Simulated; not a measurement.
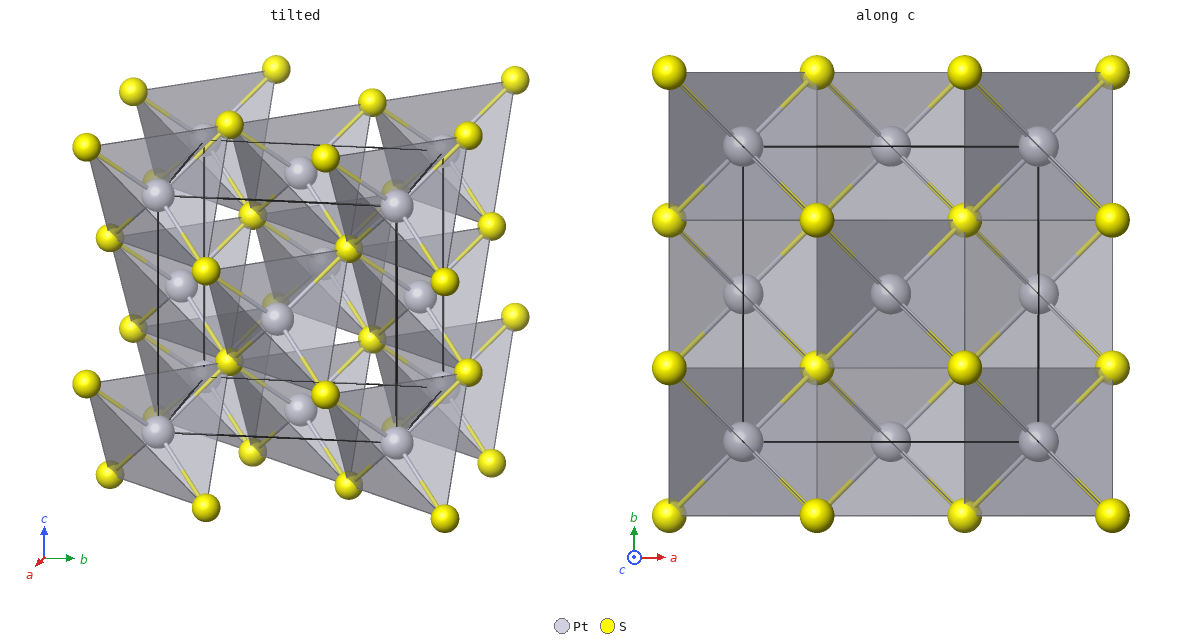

The figure gives a polyhedral picture of the atoms, viewed slightly off an axis and along the c axis. The parallelepiped is the conventional unit cell. Some neighbours outside the box are added.

PtS, zinc blende (sphalerite type), space group F-43m (No. 216), a = 5.416 Å, b = 5.416 Å, c = 5.416 Å, α = 90.00°, β = 90.00°, γ = 90.00°. The structure comes from a structure type filled with these elements by a generator (whether the compound takes this form wasn't checked). Earlier steps of the study, as a rule a relaxation of our own, may have changed the cell and positions, so they can lie some per cent off the listed ones. A calculation with the program used it as input.

This one geometry was computed with an electronic-structure code (DFT, plane waves, PAW) at five levels of theory: PBE with spin-orbit coupling, PBE, LDA, PBEsol and r2SCAN.

Which level gives the highest pressure at this volume, and what does that say about its equilibrium volume?

Answer. Highest: PBE with spin-orbit coupling (0.1 GPa) and PBE (0.0 GPa), which points to the largest equilibrium volume. Lowest, with the smallest volume: LDA (-7.7 GPa). Levels within 0.5 GPa of each other can't be told apart.

How does the band gap change with the level of theory?

Answer. All levels give a metal.

Collect the results in a table.

Answer.
| level | cutoff (eV) | k-mesh of the run's cell | gap (eV) | pressure (GPa) | absolute moment (μB/atom) |
| --- | --- | --- | --- | --- | --- |
| PBE with spin-orbit coupling | 420 | 10×10×10 | metal | 0.1 | 0.00 |
| PBE | 420 | 10×10×10 | metal | 0.0 | 0.00 |
| LDA | 420 | 10×10×10 | metal | -7.7 | 0.00 |
| PBEsol | 420 | 10×10×10 | metal | -5.1 | 0.00 |
| r2SCAN | 500 | 10×10×10 | metal | -2.9 | 0.00 |

Gaps are taken on the k-mesh or band path of each run.

Cost: 5 timed runs behind this (inputs of 2 atoms) took 3.1 to 52 s of wall time each (median 14 s), on 2 threads of Arm Neoverse V2. For example: LDA single point, 3.1 s; PBEsol single point, 3.5 s; r2SCAN single point, 14 s; PBE single point with spin-orbit coupling, 52 s. Launch command: `dft run input.yaml --threads 2 --pin off --max-ram 2662MiB --backend cpu --events-out ev --progress --plain --runs-dir out`. Each time covers all that its run computed. The hosts were shared with other jobs. The program was a development build.
